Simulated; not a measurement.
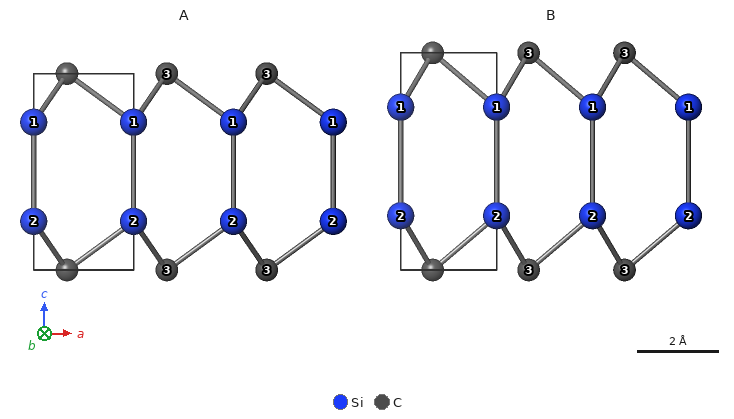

Two geometries of a crystal of Si₂C (a generated structure, set up in P-6m2) (coarse preliminary run), drawn at one scale. One is the start of a relaxation, the other its converged end. A ball-and-stick model of the cell of the calculation, repeated 3 × 1 × 1 with one cell outlined, seen along the b axis.

Level of theory: DFT PBE, scalar-relativistic, plane waves, PAW. Settings: plane-wave cutoff 420 eV; k-point mesh 6 × 6 × 4; occupations gaussian; smearing width 0.1 eV; no spin polarisation; cell and atoms relaxed; force threshold 0.04 eV/Å; at most 70 steps.

Which one is relaxed?

Answer. Structure A is the relaxed one. The largest moves relative to the cell, 0.012 Å, are those of Si1 and Si2. Si2 goes along −c. C stays in place. The volume changes by −2.0 %, with a = b 2.752 → 2.865 Å (+4.1 %), c 5.394 → 4.880 Å (−9.5 %). Near-neighbour distances that change, for instance: Si1–Si2 2.697 → 2.417 Å, Si1–Si2 (another image) 2.697 → 2.463 Å, Si1–C3 2.084 → 2.049 Å. Bond angles that change, for instance: Si1–C3–Si2 80.6° → 72.3°, C3–Si1–C3 82.6° → 88.7°, Si1–C3–Si1 82.6° → 88.7°. The space group stays P-6m2 (No. 187). The energy falls by 0.567 eV per cell of the calculation in 5 accepted moves (6 points after the start). Largest force component: 1.5 eV/Å at the start, 0.021 eV/Å at the end. The pressure goes from −2.21 to 0.19 GPa. At 1 point the geometry stayed and the basis and grid were re-selected for the new cell (energy shift of 1.8 meV per cell of the calculation at most each time).

Limits of the set-up: the k-point mesh may be coarse for a cell with partly filled bands.

Cost: the PBE cell relaxation behind this (3 atoms in its input) took 3.7 s on one thread of AMD EPYC 9R14 (Zen 4), with a peak memory of 0.36 GiB. Command: `dft run input.yaml --threads 1 --pin off --max-ram 2048MiB --backend cpu --events-out ev --progress --plain --runs-dir out`. The host was shared, and the program was a development build.
